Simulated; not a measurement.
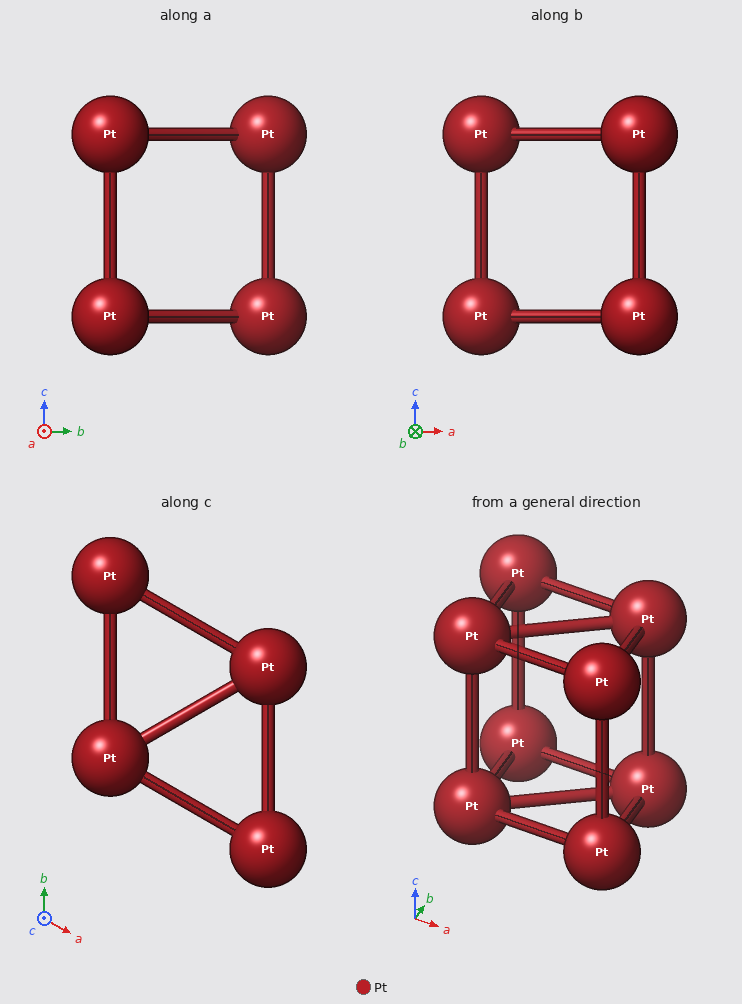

The figure gives a ball-and-stick picture of the atoms, viewed along the a axis, along the b axis, along the c axis and from a general direction. One conventional unit cell is framed, with atoms on its boundary repeated.

The lattice constants are a = 2.69 Å, b = 2.69 Å, c = 2.69 Å, α = 90.00°, β = 90.00°, γ = 120.00°.

Question: How many atoms does the cell contain?

Answer: 1 (platinum), counting shared atoms by their share.

Question: What is the Hermann-Mauguin symbol of the space group?

Answer: P6/mmm (No. 191), with Pt on 1a.

Question: What structure family is shown?

Answer: Simple hexagonal.

Question: What is the topology of the bonding, in broad terms?

Answer: The bonds build a three-dimensional framework.

Its origin is a textbook structure type filled with this element (whether it is the usual form wasn't checked). This is the structure after a relaxation with the program, DFT PBE, scalar-relativistic, plane waves, PAW.

The PBE cell relaxation behind this took 21 s of wall time on one thread (processor not recorded). The program was a development build.
